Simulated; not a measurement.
# Run report: FeNi, density-of-states calculation (part 2 of 3)

Continued. System: FeNi (P4/mmm, 4 atoms in the cell). Method: DFT with PBE0, PAW plane waves, spin-polarised; cutoff 420 eV, 3×3×4 k-mesh, Fermi–Dirac smearing, collinear spins. The structure is a generated one, with these elements put on the sites of a known structure type; it need not be a known phase. It belongs to a series of runs on one base structure; here: another self-consistent electronic state.

Geometry of the input (Å; fractional positions):
```
3.6892  0.0000  0.0000
0.0000  3.6892  0.0000
0.0000  0.0000  3.0442
Fe 0.0000  0.5000  0.5000
Fe 0.5000  0.0000  0.5000
Ni 0.5000  0.5000  0.0000
Ni 0.0000  0.0000  0.0000
```

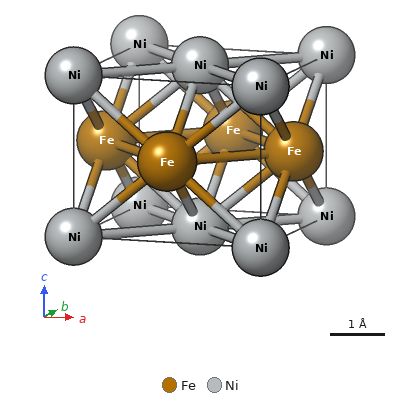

Figure 1. The structure (ball-and-stick view of the cell of the calculation, seen slightly off an axis).

Log, continued:
```
SCF iter   1: F=—  HF=-20639.935208 eV  |F-HF|=—  |Δ(HF+E_count)|=         —  Δρ=8.02e-2 (↑8.02e-2 ↓8.02e-2)  dr2=8.38e0  dr2_m=2.91e-1  M=0.000 μB ∫|m|=5.544 μB  β_m=0.30  ethr=1.23e-2  ⟨swp⟩=2.2  Hψ=3883  notcnv=0
preconditioner: auto → Kerker (q_TF=auto, 2.963 Å⁻¹)  [metal: Δε(μ)=0.120 eV  Ē_g=9.135 eV  σ=0.100 eV  W_gap=0.29  n_scr=18 (ndim 8)  ℏωp=34.6 eV  f_vac=0.000  D(μ)=6.87/eV (n_scr^D=112)]
spin=Collinear: Kerker preconditioning applied to the charge; magnetization (m = ρ↑ − ρ↓) channel mixes plain (no charge-response kernel on spin).
SCF iter   2: F=—  HF=-20640.086384 eV  |F-HF|=—  |Δ(HF+E_count)|=   1.51e-1  Δρ=9.44e-2 (↑9.44e-2 ↓9.44e-2)  dr2=8.04e0  dr2_m=9.53e-1  M=-0.000 μB ∫|m|=4.645 μB  β_m=0.30  ethr=1.23e-2  ⟨swp⟩=2.5  Hψ=1639  notcnv=0
iter 3 solved again at ethr=1.06e-3 eV; its pass at ethr=1.18e-2 eV (dr2=7.20e-1 eV) is discarded
SCF iter   3: F=—  HF=-20639.655299 eV  |F-HF|=—  |Δ(HF+E_count)|=   4.31e-1  Δρ=2.87e-2 (↑2.87e-2 ↓2.87e-2)  dr2=7.33e-1  dr2_m=1.32e-1  M=0.000 μB ∫|m|=5.119 μB  β_m=0.30  ethr=1.06e-3  ⟨swp⟩=2.1  Hψ=3187  notcnv=0  defer=1
SCF iter   4: F=—  HF=-20639.620265 eV  |F-HF|=—  |Δ(HF+E_count)|=   3.50e-2  Δρ=1.94e-2 (↑1.94e-2 ↓1.94e-2)  dr2=8.98e-2  dr2_m=1.19e-1  M=0.000 μB ∫|m|=5.011 μB  β_m=0.30  ethr=1.06e-3  ⟨swp⟩=2.4  Hψ=1619  notcnv=0  defer=1
SCF iter   5: F=—  HF=-20639.643527 eV  |F-HF|=—  |Δ(HF+E_count)|=   2.33e-2  Δρ=1.90e-2 (↑1.87e-2 ↓1.90e-2)  dr2=6.35e-2  dr2_m=1.17e-1  M=-0.003 μB ∫|m|=4.893 μB  β_m=0.30  ethr=1.32e-4  ⟨swp⟩=3.8  Hψ=1934  notcnv=0  defer=2
SCF iter   6: F=—  HF=-20639.664075 eV  |F-HF|=—  |Δ(HF+E_count)|=   2.05e-2  Δρ=1.58e-2 (↑1.58e-2 ↓1.48e-2)  dr2=3.68e-2  dr2_m=7.93e-2  M=0.009 μB ∫|m|=4.855 μB  β_m=0.30  ethr=9.34e-5  ⟨swp⟩=2.0  Hψ=1487  notcnv=0
SCF iter   7: F=—  HF=-20639.675771 eV  |F-HF|=—  |Δ(HF+E_count)|=   1.17e-2  Δρ=1.37e-2 (↑1.19e-2 ↓1.37e-2)  dr2=2.80e-2  dr2_m=5.57e-2  M=-0.017 μB ∫|m|=4.819 μB  β_m=0.30  ethr=5.41e-5  ⟨swp⟩=2.1  Hψ=1482  notcnv=0
SCF iter   8: F=—  HF=-20639.682672 eV  |F-HF|=—  |Δ(HF+E_count)|=   6.90e-3  Δρ=1.06e-2 (↑1.06e-2 ↓1.06e-2)  dr2=1.46e-2  dr2_m=3.88e-2  M=-0.002 μB ∫|m|=4.789 μB  β_m=0.30  ethr=4.12e-5  ⟨swp⟩=2.2  Hψ=1497  notcnv=0  defer=2
SCF iter   9: F=—  HF=-20639.687289 eV  |F-HF|=—  |Δ(HF+E_count)|=   4.62e-3  Δρ=8.39e-3 (↑8.35e-3 ↓8.39e-3)  dr2=4.15e-3  dr2_m=2.57e-2  M=-0.003 μB ∫|m|=4.768 μB  β_m=0.30  ethr=2.15e-5  ⟨swp⟩=2.3  Hψ=1522  notcnv=0  defer=4
SCF iter  10: F=—  HF=-20639.690915 eV  |F-HF|=—  |Δ(HF+E_count)|=   3.63e-3  Δρ=6.87e-3 (↑6.87e-3 ↓6.42e-3)  dr2=5.55e-3  dr2_m=1.53e-2  M=0.003 μB ∫|m|=4.763 μB  β_m=0.30  ethr=6.11e-6  ⟨swp⟩=3.1  Hψ=1733  notcnv=0  defer=1
Mixer restart at iter 10: flushing history
spin-set hold released at iteration 10 (site moments contracting): the magnetisation degrees of freedom join the quasi-Newton model from the next iteration; the mixer history was flushed
SCF iter  11: F=—  HF=-20639.693566 eV  |F-HF|=—  |Δ(HF+E_count)|=   2.65e-3  Δρ=7.28e-3 (↑6.12e-3 ↓7.28e-3)  dr2=7.38e-3  dr2_m=1.51e-2  M=-0.012 μB ∫|m|=4.722 μB  β_m=0.65  ethr=6.11e-6  ⟨swp⟩=2.9  Hψ=1531  notcnv=0
SCF iter  12: F=—  HF=-20639.701106 eV  |F-HF|=—  |Δ(HF+E_count)|=   7.54e-3  Δρ=9.01e-3 (↑9.01e-3 ↓7.72e-3)  dr2=8.06e-2  dr2_m=5.23e-3  M=0.056 μB ∫|m|=4.728 μB  β_m=0.23  ethr=6.11e-6  ⟨swp⟩=3.8  Hψ=2167  notcnv=0  recentre
SCF iter  13: F=—  HF=-20639.700471 eV  |F-HF|=—  |Δ(HF+E_count)|=   6.35e-4  Δρ=1.19e-2 (↑6.11e-3 ↓1.19e-2)  dr2=1.01e-1  dr2_m=1.30e-2  M=-0.125 μB ∫|m|=4.694 μB  β_m=0.20  ethr=6.11e-6  ⟨swp⟩=3.8  Hψ=1996  notcnv=0
SCF iter  14: F=—  HF=-20639.700131 eV  |F-HF|=—  |Δ(HF+E_count)|=   3.40e-4  Δρ=2.98e-3 (↑2.98e-3 ↓2.21e-3)  dr2=1.78e-3  dr2_m=2.03e-3  M=0.006 μB ∫|m|=4.623 μB  β_m=0.39  ethr=6.11e-6  ⟨swp⟩=3.2  Hψ=1703  notcnv=0
SCF iter  15: F=—  HF=-20639.701137 eV  |F-HF|=—  |Δ(HF+E_count)|=   1.01e-3  Δρ=8.70e-4 (↑8.70e-4 ↓8.62e-4)  dr2=7.63e-4  dr2_m=9.68e-5  M=-0.000 μB ∫|m|=4.557 μB  β_m=0.51  ethr=2.61e-6  ⟨swp⟩=2.9  Hψ=1584  notcnv=0
SCF iter  16: F=—  HF=-20639.701139 eV  |F-HF|=—  |Δ(HF+E_count)|=   1.57e-6  Δρ=3.59e-4 (↑3.58e-4 ↓3.59e-4)  dr2=8.91e-5  dr2_m=1.25e-5  M=0.001 μB ∫|m|=4.552 μB  β_m=0.75  ethr=1.12e-6  ⟨swp⟩=2.2  Hψ=1481  notcnv=0
SCF iter  17: F=—  HF=-20639.701176 eV  |F-HF|=—  |Δ(HF+E_count)|=   3.69e-5  Δρ=4.29e-4 (↑4.11e-4 ↓4.29e-4)  dr2=2.23e-4  dr2_m=2.47e-6  M=0.000 μB ∫|m|=4.551 μB  β_m=0.83  ethr=1.31e-7  ⟨swp⟩=3.1  Hψ=1658  notcnv=0
SCF iter  18: F=—  HF=-20639.701167 eV  |F-HF|=—  |Δ(HF+E_count)|=   8.59e-6  Δρ=1.49e-4 (↑1.48e-4 ↓1.49e-4)  dr2=2.03e-5  dr2_m=4.80e-7  M=-0.001 μB ∫|m|=4.548 μB  β_m=0.64  ethr=1.31e-7  ⟨swp⟩=3.0  Hψ=1558  notcnv=0
SCF iter  19: F=—  HF=-20639.701164 eV  |F-HF|=—  |Δ(HF+E_count)|=   2.87e-6  Δρ=6.62e-5 (↑4.48e-5 ↓6.62e-5)  dr2=3.36e-6  dr2_m=2.97e-7  M=-0.001 μB ∫|m|=4.546 μB  β_m=0.82  ethr=2.98e-8  ⟨swp⟩=3.0  Hψ=1681  notcnv=0
SCF iter  20: F=—  HF=-20639.701165 eV  |F-HF|=—  |Δ(HF+E_count)|=   3.88e-7  Δρ=3.53e-5 (↑3.53e-5 ↓3.37e-5)  dr2=1.18e-6  dr2_m=1.08e-7  M=-0.000 μB ∫|m|=4.546 μB  β_m=0.91  ethr=4.94e-9  ⟨swp⟩=2.1  Hψ=1479  notcnv=0
SCF iter  21: F=—  HF=-20639.701165 eV  |F-HF|=—  |Δ(HF+E_count)|=   2.12e-7  Δρ=4.64e-5 (↑4.64e-5 ↓3.28e-5)  dr2=2.21e-6  dr2_m=7.93e-8  M=-0.001 μB ∫|m|=4.546 μB  β_m=0.76  ethr=1.73e-9  ⟨swp⟩=2.6  Hψ=1502  notcnv=0
SCF iter  22: F=—  HF=-20639.701165 eV  |F-HF|=—  |Δ(HF+E_count)|=   3.94e-8  Δρ=2.91e-5 (↑2.05e-5 ↓2.91e-5)  dr2=8.41e-7  dr2_m=2.91e-8  M=-0.000 μB ∫|m|=4.546 μB  β_m=0.75  ethr=1.73e-9  ⟨swp⟩=2.1  Hψ=1478  notcnv=0
SCF iter  23: F=—  HF=-20639.701165 eV  |F-HF|=—  |Δ(HF+E_count)|=   3.30e-8  Δρ=1.16e-5 (↑9.60e-6 ↓1.16e-5)  dr2=1.48e-7  dr2_m=4.51e-9  M=-0.000 μB ∫|m|=4.546 μB  β_m=0.87  ethr=1.24e-9  ⟨swp⟩=2.0  Hψ=1476  notcnv=0
SCF iter  24: F=—  HF=-20639.701165 eV  |F-HF|=—  |Δ(HF+E_count)|=   1.46e-9  Δρ=8.72e-6 (↑8.72e-6 ↓7.90e-6)  dr2=8.47e-8  dr2_m=8.84e-9  M=-0.000 μB ∫|m|=4.546 μB  β_m=0.75  ethr=2.17e-10  ⟨swp⟩=2.1  Hψ=1477  notcnv=0
SCF iter  25: F=—  HF=-20639.701165 eV  |F-HF|=—  |Δ(HF+E_count)|=   1.84e-9  Δρ=4.26e-6 (↑4.26e-6 ↓2.74e-6)  dr2=1.39e-8  dr2_m=1.47e-9  M=-0.000 μB ∫|m|=4.546 μB  β_m=0.88  ethr=1.25e-10  ⟨swp⟩=2.0  Hψ=1476  notcnv=0
SCF iter  26: F=—  HF=-20639.701165 eV  |F-HF|=—  |Δ(HF+E_count)|=   1.54e-9  Δρ=6.66e-6 (↑4.27e-6 ↓6.66e-6)  dr2=3.91e-8  dr2_m=2.57e-9  M=-0.000 μB ∫|m|=4.546 μB  β_m=0.72  ethr=2.04e-11  ⟨swp⟩=2.8  Hψ=1519  notcnv=0  recentre
SCF iter  27: F=—  HF=-20639.701165 eV  |F-HF|=—  |Δ(HF+E_count)|=   1.42e-9  Δρ=3.24e-6 (↑3.24e-6 ↓1.66e-6)  dr2=6.66e-9  dr2_m=9.85e-10  M=-0.000 μB ∫|m|=4.546 μB  β_m=0.72  ethr=2.04e-11  ⟨swp⟩=2.9  Hψ=1522  notcnv=0
SCF iter  28: F=—  HF=-20639.701165 eV  |F-HF|=—  |Δ(HF+E_count)|=  2.91e-11  Δρ=1.67e-6 (↑1.67e-6 ↓1.27e-6)  dr2=1.91e-9  dr2_m=4.23e-10  M=-0.000 μB ∫|m|=4.546 μB  β_m=0.86  ethr=9.80e-12  ⟨swp⟩=2.6  Hψ=1493  notcnv=0
SCF iter  29: F=—  HF=-20639.701165 eV  |F-HF|=—  |Δ(HF+E_count)|=  1.42e-10  Δρ=1.37e-6 (↑1.37e-6 ↓7.20e-7)  dr2=1.21e-9  dr2_m=2.14e-10  M=-0.000 μB ∫|m|=4.546 μB  β_m=0.93  ethr=2.81e-12  ⟨swp⟩=2.5  Hψ=1501  notcnv=0
SCF iter  30: F=—  HF=-20639.701165 eV  |F-HF|=—  |Δ(HF+E_count)|=  8.37e-11  Δρ=1.11e-6 (↑1.03e-6 ↓1.11e-6)  dr2=1.69e-9  dr2_m=4.36e-11  M=0.000 μB ∫|m|=4.546 μB  β_m=0.89  ethr=1.92e-12 (applied; sched 1.78e-12)  ⟨swp⟩=3.3  Hψ=1690  notcnv=0
SCF iter  31: F=—  HF=-20639.701165 eV  |F-HF|=—  |Δ(HF+E_count)|=  1.46e-11  Δρ=9.22e-7 (↑9.22e-7 ↓6.53e-7)  dr2=8.71e-10  dr2_m=3.08e-11  M=0.000 μB ∫|m|=4.546 μB  β_m=0.72  ethr=1.78e-12  ⟨swp⟩=2.0  Hψ=1476  notcnv=0
SCF iter  32: F=-20639.701165 eV  HF=-20639.701165 eV  |F-HF|=8.00e-11  |Δ(HF+E_count)|=  3.64e-11  Δρ=3.07e-7 (↑2.08e-7 ↓3.07e-7)  dr2=9.82e-11  dr2_m=6.38e-12  M=-0.000 μB ∫|m|=4.546 μB  ethr=1.53e-12 (applied; sched 1.28e-12)  ⟨swp⟩=2.0  Hψ=1476  notcnv=0
SCF 1 converged in 32 iterations: F = -20639.701165 eV  dr2 = 9.82e-11
  greatest PAW one-centre occupation: 1.001 electrons in one spin orbital (limit 2), on the Fe atom at site 0 (counted from 0), in its partial waves of l = 1
Initial density: handed on by an earlier stage of this run
Starting moments: Σ|m| = 6.28 μB on 2 of 4 sites; this step starts from the density that it was given
Initial wavefunctions: those handed on with the density
Functional: x = 0.75 pbe(κ = 0.804, μ = 0.2195149727645171) + 0.25 exact, c = pbe(β = 0.06672455060314922)
Frozen-core exchange: fock
iter 1 solved again at ethr=4.72e-3 eV; its pass at ethr=1.00e-1 eV (dr2=3.21e0 eV) is discarded
SCF iter   1: F=—  HF=-20631.932979 eV  |F-HF|=—  |Δ(HF+E_count)|=         —  Δρ=7.31e-2 (↑7.31e-2 ↓7.31e-2)  dr2=3.76e0  dr2_m=1.15e0  M=-0.000 μB ∫|m|=5.772 μB  β_m=0.30  ethr=4.72e-3  ⟨swp⟩=2.0  Hψ=3240  notcnv=0
preconditioner: auto → none  [insulator: Δε(μ)=0.311 eV  Ē_g=11.747 eV  σ=0.100 eV  W_gap=0.64  n_scr=18 (ndim 8)  ℏωp=34.6 eV  f_vac=0.000  D(μ)=1.71/eV (n_scr^D=18)]
SCF iter   2: F=—  HF=-20632.836982 eV  |F-HF|=—  |Δ(HF+E_count)|=   9.04e-1  Δρ=9.82e-2 (↑9.82e-2 ↓9.82e-2)  dr2=1.31e1  dr2_m=1.13e-1  M=0.000 μB ∫|m|=5.107 μB  β_m=0.16  ethr=4.72e-3  ⟨swp⟩=3.3  Hψ=1984  notcnv=0  recentre
preconditioner: auto → Kerker (q_TF=auto, 2.963 Å⁻¹)  [metal: Δε(μ)=0.121 eV  Ē_g=11.309 eV  σ=0.100 eV  W_gap=0.29  n_scr=18 (ndim 8)  ℏωp=34.6 eV  f_vac=0.000  D(μ)=1.53/eV (n_scr^D=10)]
spin=Collinear: Kerker preconditioning applied to the charge; magnetization (m = ρ↑ − ρ↓) channel mixes plain (no charge-response kernel on spin).
SCF iter   3: F=—  HF=-20631.684041 eV  |F-HF|=—  |Δ(HF+E_count)|=    1.15e0  Δρ=4.49e-2 (↑4.49e-2 ↓4.49e-2)  dr2=7.31e-1  dr2_m=6.31e-1  M=-0.000 μB ∫|m|=5.665 μB  β_m=0.13  ethr=4.72e-3  ⟨swp⟩=3.1  Hψ=1844  notcnv=0
SCF iter   4: F=—  HF=-20631.679966 eV  |F-HF|=—  |Δ(HF+E_count)|=   4.07e-3  Δρ=2.83e-2 (↑2.83e-2 ↓2.83e-2)  dr2=2.80e-1  dr2_m=2.78e-1  M=-0.000 μB ∫|m|=5.593 μB  β_m=0.37  ethr=6.81e-4  ⟨swp⟩=2.2  Hψ=1624  notcnv=0
SCF iter   5: F=—  HF=-20631.720855 eV  |F-HF|=—  |Δ(HF+E_count)|=   4.09e-2  Δρ=6.22e-3 (↑6.22e-3 ↓6.22e-3)  dr2=2.91e-1  dr2_m=3.26e-3  M=0.000 μB ∫|m|=5.700 μB  β_m=0.37  ethr=7.57e-5  ⟨swp⟩=3.1  Hψ=2018  notcnv=0
SCF iter   6: F=—  HF=-20631.716640 eV  |F-HF|=—  |Δ(HF+E_count)|=   4.21e-3  Δρ=2.52e-3 (↑2.52e-3 ↓2.52e-3)  dr2=2.55e-1  dr2_m=5.78e-4  M=-0.000 μB ∫|m|=5.714 μB  β_m=0.69  ethr=7.12e-5  ⟨swp⟩=2.0  Hψ=1452  notcnv=0
SCF iter   7: F=—  HF=-20631.716790 eV  |F-HF|=—  |Δ(HF+E_count)|=   1.49e-4  Δρ=1.66e-3 (↑1.66e-3 ↓1.66e-3)  dr2=3.18e-3  dr2_m=2.49e-5  M=0.000 μB ∫|m|=5.740 μB  β_m=0.84  ethr=1.02e-5  ⟨swp⟩=3.0  Hψ=1612  notcnv=0
SCF iter   8: F=—  HF=-20631.716579 eV  |F-HF|=—  |Δ(HF+E_count)|=   2.10e-4  Δρ=7.57e-4 (↑7.57e-4 ↓7.53e-4)  dr2=5.04e-4  dr2_m=4.88e-6  M=-0.000 μB ∫|m|=5.734 μB  β_m=0.68  ethr=4.68e-6  ⟨swp⟩=2.1  Hψ=1457  notcnv=0
SCF iter   9: F=—  HF=-20631.716507 eV  |F-HF|=—  |Δ(HF+E_count)|=   7.22e-5  Δρ=1.79e-4 (↑1.76e-4 ↓1.79e-4)  dr2=2.25e-5  dr2_m=8.72e-7  M=0.000 μB ∫|m|=5.732 μB  β_m=0.84  ethr=7.42e-7  ⟨swp⟩=3.0  Hψ=1664  notcnv=0
SCF iter  10: F=—  HF=-20631.716506 eV  |F-HF|=—  |Δ(HF+E_count)|=   1.41e-6  Δρ=5.41e-5 (↑5.41e-5 ↓5.02e-5)  dr2=3.83e-6  dr2_m=1.29e-7  M=-0.000 μB ∫|m|=5.732 μB  β_m=0.79  ethr=3.31e-8  ⟨swp⟩=3.2  Hψ=1861  notcnv=0  defer=1
SCF iter  11: F=—  HF=-20631.716506 eV  |F-HF|=—  |Δ(HF+E_count)|=   1.31e-7  Δρ=6.05e-5 (↑5.77e-5 ↓6.05e-5)  dr2=4.79e-6  dr2_m=1.50e-7  M=0.000 μB ∫|m|=5.732 μB  β_m=0.55  ethr=5.63e-9  ⟨swp⟩=3.1  Hψ=1795  notcnv=0
SCF iter  12: F=—  HF=-20631.716506 eV  |F-HF|=—  |Δ(HF+E_count)|=   3.89e-7  Δρ=3.08e-5 (↑3.08e-5 ↓2.52e-5)  dr2=1.08e-6  dr2_m=9.26e-9  M=-0.000 μB ∫|m|=5.732 μB  β_m=0.51  ethr=5.63e-9  ⟨swp⟩=2.9  Hψ=1495  notcnv=0
SCF iter  13: F=-20631.716505 eV  HF=-20631.716505 eV  |F-HF|=3.23e-8  |Δ(HF+E_count)|=   1.11e-7  Δρ=6.42e-6 (↑5.75e-6 ↓6.42e-6)  dr2=4.54e-8  dr2_m=4.90e-10  M=-0.000 μB ∫|m|=5.732 μB  ethr=1.58e-9  ⟨swp⟩=2.1  Hψ=1501  notcnv=0  defer=1
SCF 2 converged in 13 iterations: F = -20631.716505 eV  dr2 = 4.54e-8
[... from here on the iterations of each SCF are left out, up to the last one ...]
hybrid outer 1: dexx = +6.643e-1 eV, tail = 1.17e0 eV
Frozen-core exchange: fock
preconditioner: auto → Kerker (q_TF=auto, 2.963 Å⁻¹)  [metal: Δε(μ)=0.239 eV  Ē_g=11.908 eV  σ=0.100 eV  W_gap=0.45  n_scr=18 (ndim 8)  ℏωp=34.6 eV  f_vac=0.000  D(μ)=1.08/eV (n_scr^D=6)]
spin=Collinear: Kerker preconditioning applied to the charge; magnetization (m = ρ↑ − ρ↓) channel mixes plain (no charge-response kernel on spin).
SCF 3 converged in 12 iterations: F = -20632.633182 eV  dr2 = 3.30e-9
  Residual-converged pass: ⟨swp⟩=3.4  Hψ=1876  notcnv=0  max |occ|·‖R‖ = 2.4e-6 eV (tolerance 2.4e-6 eV)  dr2=3.69e-9  dr2_m=3.08e-11  dr2_onsite=1.61e-9  max |Δocc| = 2.6e-12
hybrid outer 2: dexx = +1.311e-1 eV, tail = 2.91e-1 eV, magnetization grown 1.0829 times (not accepted), Δε = 6.62e-1 eV (about 6.19e-1 eV left of the loop's levels)
Frozen-core exchange: fock
preconditioner: auto → Kerker (q_TF=auto, 2.963 Å⁻¹)  [metal: Δε(μ)=0.217 eV  Ē_g=11.946 eV  σ=0.100 eV  W_gap=0.43  n_scr=18 (ndim 8)  ℏωp=34.6 eV  f_vac=0.000  D(μ)=1.45/eV (n_scr^D=10)]
spin=Collinear: Kerker preconditioning applied to the charge; magnetization (m = ρ↑ − ρ↓) channel mixes plain (no charge-response kernel on spin).
SCF 4 converged in 11 iterations: F = -20632.841801 eV  dr2 = 2.22e-9
  Residual-converged pass: ⟨swp⟩=3.2  Hψ=1649  notcnv=0  max |occ|·‖R‖ = 2.4e-6 eV (tolerance 2.4e-6 eV)  dr2=1.90e-9  dr2_m=1.56e-11  dr2_onsite=6.47e-10  max |Δocc| = 4.8e-12
hybrid outer 3: dexx = +5.089e-2 eV, tail = 1.26e-1 eV, magnetization grown 1.0324 times (not accepted), Δε = 2.77e-1 eV (about 3.21e-1 eV left of the loop's levels), ΔF = 5.05e-29 eV/Å (tail 5.30e-28)
Frozen-core exchange: fock
preconditioner: auto → Kerker (q_TF=auto, 2.963 Å⁻¹)  [metal: Δε(μ)=0.159 eV  Ē_g=12.046 eV  σ=0.100 eV  W_gap=0.37  n_scr=18 (ndim 8)  ℏωp=34.6 eV  f_vac=0.000  D(μ)=2.00/eV (n_scr^D=18)]
spin=Collinear: Kerker preconditioning applied to the charge; magnetization (m = ρ↑ − ρ↓) channel mixes plain (no charge-response kernel on spin).
SCF 5 converged in 11 iterations: F = -20632.937409 eV  dr2 = 1.58e-9
  Residual-converged pass: ⟨swp⟩=3.4  Hψ=1925  notcnv=0  max |occ|·‖R‖ = 2.4e-6 eV (tolerance 2.4e-6 eV)  dr2=1.42e-9  dr2_m=7.77e-11  dr2_onsite=7.29e-10  max |Δocc| = 1.2e-11
hybrid outer 4: dexx = +6.231e-2 eV, tail = inf eV, magnetization grown 1.0173 times (not accepted), Δε = 2.92e-1 eV (about 7.99e-1 eV left of the loop's levels), ΔF = 1.89e-29 eV/Å (tail inf)
Frozen-core exchange: fock
preconditioner: auto → Kerker (q_TF=auto, 2.963 Å⁻¹)  [metal: Δε(μ)=0.202 eV  Ē_g=12.031 eV  σ=0.100 eV  W_gap=0.46  n_scr=18 (ndim 8)  ℏωp=34.6 eV  f_vac=0.000  D(μ)=1.49/eV (n_scr^D=10)]
spin=Collinear: Kerker preconditioning applied to the charge; magnetization (m = ρ↑ − ρ↓) channel mixes plain (no charge-response kernel on spin).
SCF 6 converged in 11 iterations: F = -20633.071398 eV  dr2 = 1.05e-9
  Residual-converged pass: ⟨swp⟩=3.1  Hψ=1499  notcnv=0  max |occ|·‖R‖ = 2.4e-6 eV (tolerance 2.4e-6 eV)  dr2=1.06e-9  dr2_m=1.95e-11  dr2_onsite=9.21e-10  max |Δocc| = 1.1e-12
hybrid outer 5: dexx = +6.233e-2 eV, tail = inf eV, magnetization grown 1.0140 times (not accepted), Δε = 5.43e-1 eV (about 1.76e0 eV left of the loop's levels), ΔF = 1.01e-28 eV/Å (tail inf)
Frozen-core exchange: fock
preconditioner: auto → Kerker (q_TF=auto, 2.963 Å⁻¹)  [metal: Δε(μ)=0.182 eV  Ē_g=12.107 eV  σ=0.100 eV  W_gap=0.37  n_scr=18 (ndim 8)  ℏωp=34.6 eV  f_vac=0.000  D(μ)=1.40/eV (n_scr^D=10)]
spin=Collinear: Kerker preconditioning applied to the charge; magnetization (m = ρ↑ − ρ↓) channel mixes plain (no charge-response kernel on spin).
SCF 7 converged in 10 iterations: F = -20633.173501 eV  dr2 = 6.09e-9
  Residual-converged pass: ⟨swp⟩=3.4  Hψ=1760  notcnv=0  max |occ|·‖R‖ = 2.3e-6 eV (tolerance 2.4e-6 eV)  dr2=6.04e-9  dr2_m=3.08e-10  dr2_onsite=2.12e-9  max |Δocc| = 1.2e-12
hybrid outer 6: dexx = +3.752e-2 eV, tail = inf eV, magnetization grown 1.0094 times (not accepted), Δε = 4.21e-1 eV (about 1.23e0 eV left of the loop's levels), ΔF = 5.05e-29 eV/Å (tail inf)
Frozen-core exchange: fock
preconditioner: auto → none  [insulator: Δε(μ)=0.532 eV  Ē_g=12.086 eV  σ=0.100 eV  W_gap=0.79  n_scr=18 (ndim 8)  ℏωp=34.6 eV  f_vac=0.000  D(μ)=0.55/eV (n_scr^D=0)]
SCF 8 converged in 9 iterations: F = -20633.251522 eV  dr2 = 9.43e-9
```

Timing: the run behind this (4 atoms in its input) took 91 s of wall time on 2 threads (processor not recorded). The program was a development build.
